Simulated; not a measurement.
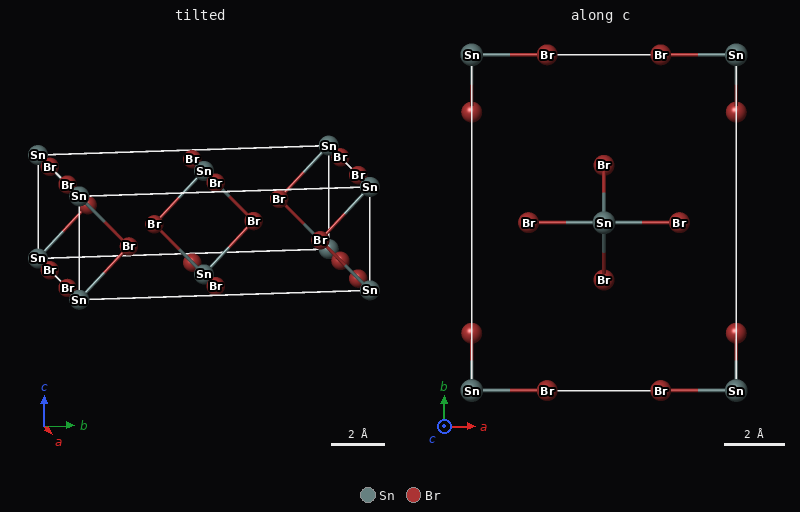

Drawn in the ball-and-stick manner and seen slightly off an axis and along the c axis. The outline marks the conventional unit cell. Cell: a = 8.85 Å, b = 11.23 Å, c = 4.00 Å, α = 90.00°, β = 90.00°, γ = 90.00°.

Provenance: a structure type filled with these elements by a generator (whether the compound takes this form wasn't checked). Earlier steps of the study may have refined or changed the cell and positions. A calculation with the program used it as input.

### What can be read from this drawing?

The structure is one of SnBr4. Its lattice is base-centred orthorhombic, its space group Cmmm (No. 65). In the cell are 2 Sn, 8 Br, which makes 2 formula units. The Sn atoms are each bonded to six Br in a distorted octahedral arrangement at about 2.5 to 2.8 Å. Br takes two kinds of site: 4g with one Sn at about 2.5 Å; 4j with two Sn in a bent arrangement at about 2.8 Å. The bonds build SnBr4 chains along [001].

The calculation: unnamed code, DFT PBE, scalar-relativistic, plane waves, PAW, with plane waves to 420 eV, k-points about 0.23 Å⁻¹ apart, Gaussian smearing of 0.02 eV, no spin polarisation.

### Does it come out as a metal, or with a gap?

A semiconductor at this level, with a gap of 1.08 eV, indirect.

### List the Bader charges.

Sn +1.61 e; Br -0.42 to -0.38 e.

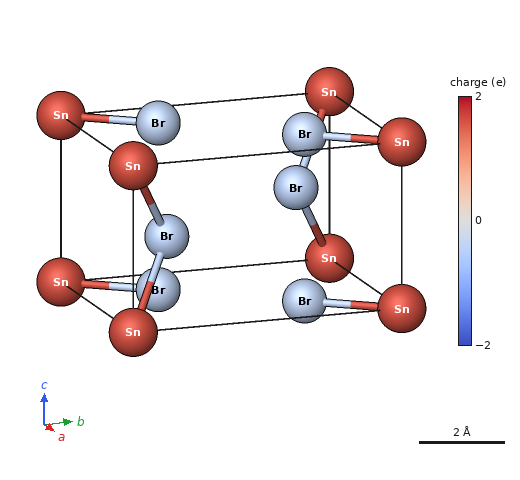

The atoms coloured by those charges. The run's cell of 5 atoms is drawn, so axes and origin can differ from the first picture.

### Do the forces and the stress vanish for this geometry?

Yes. All forces vanish to within 0.01 eV/Å. The pressure is 0.0 GPa, close to zero.

The PBE single point behind this (5 atoms in its input) took 1.8 min (wall time) on one thread of Arm Neoverse V1, with a peak memory of 0.75 GiB. Command: `dft run input.yaml --threads 1 --pin off --max-ram 2560MiB --backend cpu --events-out ev --progress --plain --runs-dir out`. The host was shared, so the time is rough. The program was a development build.
